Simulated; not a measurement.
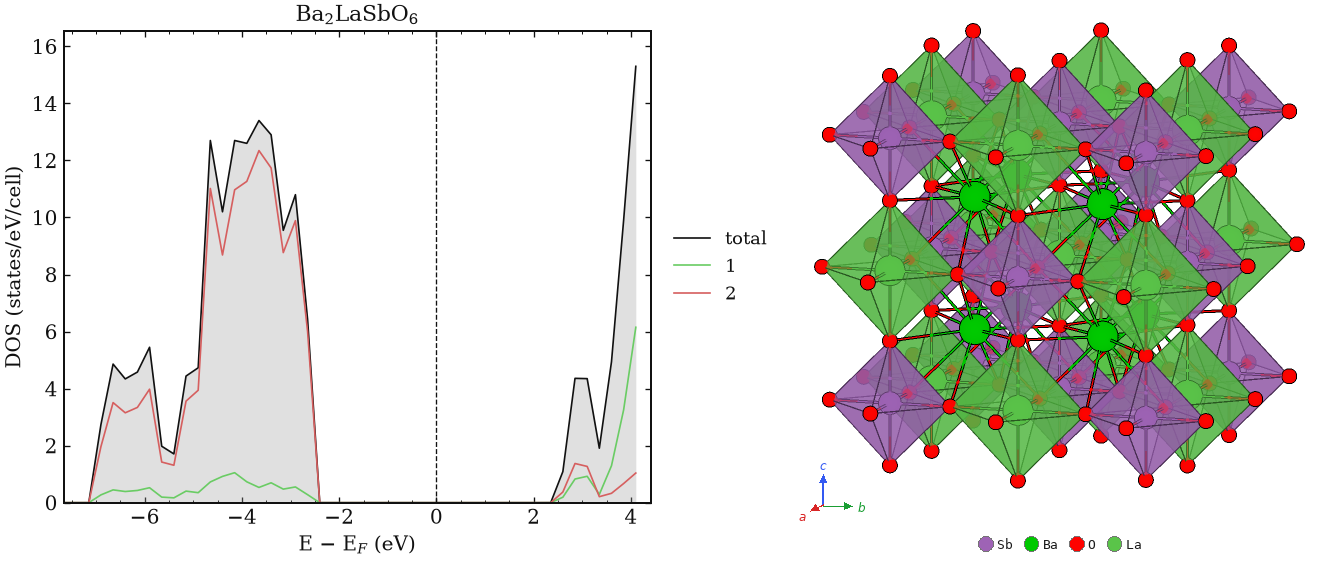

Density of states, beside the structure. Energies are counted from the Fermi level. The partial curves are projected on Löwdin-orthogonalised atomic shells; they sum to less than the total at higher energies, where shells without a projector contribute.

Calculation on Ba2LaSbO6, space group Fm-3m, 10 atoms in the cell; a = 6.03 Å, b = 6.03 Å, c = 6.03 Å, α = 60.00°, β = 60.00°, γ = 60.00°.

DFT with r2SCAN, PAW plane waves, no spin polarisation, 5×5×5 k mesh, 500 eV cutoff, Fermi-Dirac smearing of 0.1 eV.

The numbered curves are projections. Which is which? The candidates: La, O.

1 is La; 2 is O.

Is there a gap at the Fermi level, and how wide?

There is a gap; over the k points computed it is 5.02 eV.

The structure was built from a prototype or by substitution, so it need not be a known phase. The atoms aren't at rest in this cell (largest force 1.5 eV/Å), so the relaxed material can differ. The cell is at 6 GPa in this functional. Spin-orbit coupling is left out, which matters for Sb.

Timing: the run behind this (10 atoms in its input) took 61 s (wall time) on one thread (processor not recorded). The program was a development build.
